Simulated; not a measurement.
# AlGaAs2: a failed or faulty run and its cure

System: AlGaAs2 (P4/mmm, 4 atoms in the cell).
Method of run A: DFT, PBEsol, plane waves, PAW.

The structure was built on a prototype by a generator; it need not be a known phase. The geometry comes from this level: r2SCAN. Text and figures count atoms from 1; the logs count them from 0 in places.

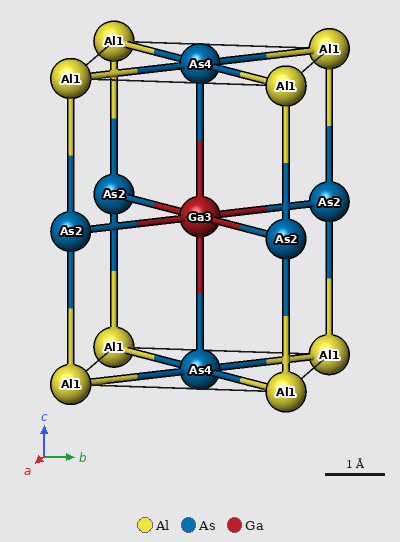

Fig. 1: The structure as given in the input (ball-and-stick view of the cell of the calculation, seen slightly off an axis; atoms are numbered from 1 in the order of the input). Near neighbours in the crystal (not all of them lie inside the picture): Al has 6 As at 2.65 Å; As has 2 Al at 2.65 Å and 4 Ga at 2.65 Å; Ga has 6 As at 2.65 Å; As has 4 Al at 2.65 Å and 2 Ga at 2.65 Å.

**Input file, run A**
```yaml
crystal:
  lattice:
    - [3.7467263224, 0.0, 0.0]
    - [0.0, 3.7467263224, 0.0]
    - [0.0, 0.0, 5.2999952643]
  atoms:
    - { symbol: Al, position: [0.0, 0.0, 0.0] }
    - { symbol: As, position: [0.0, 0.0, 0.5] }
    - { symbol: Ga, position: [0.5, 0.5, 0.5] }
    - { symbol: As, position: [0.5, 0.5, 0.0] }
kpoints:
  mp_grid: { grid: [6, 6, 4] }
hamiltonian:
  xc: pbesol
scf:
  occupations: { method: fermi_dirac, width: 0.02 }
  n_extra_bands: 0
output:
  forces: true
  stress: true
  eigenvalues: true
```

Command:
```bash
dft run input.yaml --threads 4 --pin off --max-ram 3686MiB --backend cpu --events-out ev --progress --plain --runs-dir out
```

Hardware: 4 threads of Arm Neoverse N1, 16 GiB of memory available, shared host.

**Output (run A)**
```
Error: inconsistent input (scf.n_extra_bands, scf.occupations.method): n_bands = 23 leaves no empty band above the 23 bands per channel that the deck's 46 electrons occupy, and the occupations search for the Fermi level (a smearing at a finite width, or tetrahedra): a level found among occupied bands alone can fill a metal as an insulator; raise scf.n_extra_bands until at least 24 bands are solved (omitted, it auto-derives to 28) (see scf.n_extra_bands in the input reference)
```

**What should be changed in this input?**

Settings noted for this run: scf.n_extra_bands = 0. The program refused the input: “inconsistent input (scf.n_extra_bands, scf.occupations.method): n_bands = 23 leaves no empty band above the 23 bands per channel that the deck's 46 electrons occupy, and the occupations search for the Fermi level (a smearing at a finite width, or tetrahedra): a level found among occupied bands alone can fill a metal as an insulator …”

A run of the same system that converges differs from this input as follows (lines with − go, lines with + come):
```diff
-  n_extra_bands: 0
+  n_extra_bands: 5
```

**Output, shortened to warnings, some set-up lines, iterations and results (run B)**
```
Basis set: ecut = 420 eV, 1465 PW (Γ), exchange–correlation on 54×54×72 points (8 copies of the dense FFT grid, shifted against one another)
Symmetry: 16 space group operations
k-points: 30 of 144
Initial density: superposition of atomic densities (neutral atoms: chi_scale 0, normalization atom), corrected by the library's trained network
[...]
SCF iter   1: F=—  HF=-13894.351358 eV  |F-HF|=—  |Δ(HF+E_count)|=         —  Δρ=3.94e-3  dr2=1.77e-2  ethr=1.77e-3  ⟨swp⟩=6.5  Hψ=3595  notcnv=0
SCF iter   2: F=—  HF=-13894.346501 eV  |F-HF|=—  |Δ(HF+E_count)|=   4.86e-3  Δρ=2.41e-3  dr2=6.77e-3  ethr=3.84e-5  ⟨swp⟩=2.2  Hψ=1330  notcnv=0  defer=18
SCF iter   3: F=—  HF=-13894.344954 eV  |F-HF|=—  |Δ(HF+E_count)|=   1.55e-3  Δρ=7.92e-4  dr2=8.26e-4  ethr=1.47e-5  ⟨swp⟩=2.0  Hψ=1338  notcnv=0  defer=18
SCF iter   4: F=—  HF=-13894.344647 eV  |F-HF|=—  |Δ(HF+E_count)|=   3.08e-4  Δρ=2.57e-4  dr2=8.78e-5  ethr=1.79e-6  ⟨swp⟩=2.0  Hψ=1632  notcnv=0  defer=18
SCF iter   5: F=—  HF=-13894.344628 eV  |F-HF|=—  |Δ(HF+E_count)|=   1.92e-5  Δρ=1.98e-4  dr2=3.00e-5  ethr=1.91e-7  ⟨swp⟩=2.0  Hψ=973  notcnv=0  defer=18
SCF iter   6: F=—  HF=-13894.344624 eV  |F-HF|=—  |Δ(HF+E_count)|=   3.72e-6  Δρ=6.49e-5  dr2=2.03e-6  ethr=6.52e-8  ⟨swp⟩=2.0  Hψ=1206  notcnv=0  defer=18
SCF iter   7: F=—  HF=-13894.344623 eV  |F-HF|=—  |Δ(HF+E_count)|=   7.85e-7  Δρ=1.85e-5  dr2=3.37e-7  ethr=4.42e-9  ⟨swp⟩=2.0  Hψ=1499  notcnv=0  defer=18
SCF iter   8: F=-13894.344623 eV  HF=-13894.344623 eV  |F-HF|=6.46e-8  |Δ(HF+E_count)|=   5.90e-8  Δρ=6.46e-6  dr2=2.47e-8  ethr=2.17e-10  ⟨swp⟩=6.2  Hψ=3365  notcnv=0
SCF 1 converged in 8 iterations: F = -13894.344623 eV  dr2 = 2.47e-8
SCF converged after 8 iterations
Free energy (F): -13894.344623 eV
Harris-Foulkes:  -13894.344623 eV  (|F-HF|=6.46e-8)
Internal energy: -13894.341785 eV  (E = F + TS)
E sigma→0 (E₀):  -13894.343204 eV
Entropy (-TS):   -0.002837 eV (-0.709 meV/atom)
Fermi energy:    10.041354 eV
--- Per-component energies (eV) ---
  E_band       = -476.640080
  E_kinetic    = 345.697109
  E_local      = -5520.789133  (includes V_loc(G=0)·N_el)
  E_nonlocal   = -901.245014
  E_hartree    = 2899.029797
  E_xc         = -266.141554
  E_vxc        = -246.903176  (∫ρ·V_xc dr)
  E_paw        = -5989.291233  (= ΣΔE_a)
  E_vpaw       = 48.547912  (= ΣTr[D̂ρ^β])
  E_aug_tail   = -0.000077  (compensation charges beyond the density's cutoff)
  E_ewald      = -4464.416655
  E_core_change = 2.814974  (= ΣΔE_core)
  E_smearing   = -0.002837  (= −TS)
  E_closure    = 0.000000  (closes the sum)
  Σ components = -13894.344623   (vs F -13894.344623, Δ=0.00e0)
--- Forces (eV/Å), atoms counted from 1 ---
  atom   1  Al    -0.00000000     0.00000000     0.00000000
  atom   2  As     0.00000000     0.00000000     0.00000000
  atom   3  Ga     0.00000000     0.00000000     0.00000000
  atom   4  As     0.00000000    -0.00000000     0.00000000
  max |Σ_I F_I| component: 2.52e-29 eV/Å
--- Stress (GPa, compression-positive) ---
       -1.188299       0.000000       0.000000
        0.000000      -1.188299       0.000000
        0.000000       0.000000      -1.106821
  P = ⅓ Tr σ = -1.1611 GPa (-11.611 kbar)
```

**The two runs side by side**

| quantity | run A | run B |
| --- | --- | --- |
| outcome | refused | converged |
| free energy per atom (eV) | – | −3473.5862 |
| gap on the mesh (eV) | – | 0.00 |
| pressure (GPa) | – | −1.16 |
| volume per atom (Å³) | – | 18.60 |
| largest force (eV/Å) | – | 0.000 |
| SCF iterations | – | 8 |
| irreducible k-points | – | 30 |
| plane waves at Γ | – | 1465 |
